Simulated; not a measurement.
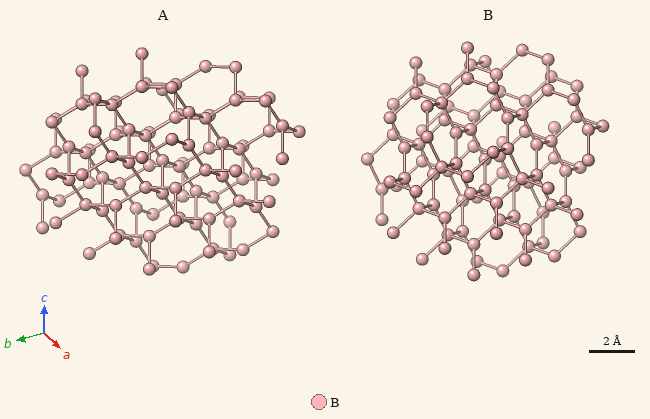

Two geometries of a crystal of B (a generated structure, set up in P4_2/mmc) (coarse preliminary run), drawn at one scale. One is the start of a relaxation, the other its converged end. The picture is a ball-and-stick view of the atoms within 5.8 Å of the atom that moves most (axes of the cell of the calculation), seen from a free direction.

Method: DFT PBE, scalar-relativistic, plane waves, PAW. Set-up: plane-wave cutoff 420 eV; k-point mesh 6 × 6 × 4; occupations gaussian; smearing width 0.1 eV; no spin polarisation; cell and atoms relaxed; force threshold 0.04 eV/Å; at most 70 steps.

Q: Which one is relaxed?

A: Structure A is the relaxed one. Over 10 accepted moves (12 points after the start) the energy falls by 3.387 eV per cell of the calculation. Largest force component: 0.55 eV/Å at the start, 0.00071 eV/Å at the end. Pressure: 33.34 GPa at the start and −0.02 GPa at the end. The SCF was repeated twice at an unchanged geometry on a basis and grid sized afresh for the cell, which shifted the energy by 73.0 meV per cell of the calculation at most. The largest moves relative to the cell, 0.22 Å, are those of B atoms. The drawn cell changes as follows: a = b 2.686 → 3.122 Å (+16.2 %), c 6.797 → 5.485 Å (−19.3 %); the volume changes by +9.0 %. Some distances before and after: B–B 1.613 → 1.739 Å, B–B 1.613 → 1.639 Å. Bond angles that change, for instance: B–B–B 112.8° → 144.4°, B–B–B 123.6° → 107.8°, B–B–B 107.8° → 95.4°. The space group stays P4_2/mmc (No. 131). Cost: 21 s on 1 thread of Arm Neoverse V1, with other jobs on the host, peak memory 0.3 GiB.

Limits of the set-up: the k-point mesh may be coarse for a cell with partly filled bands.
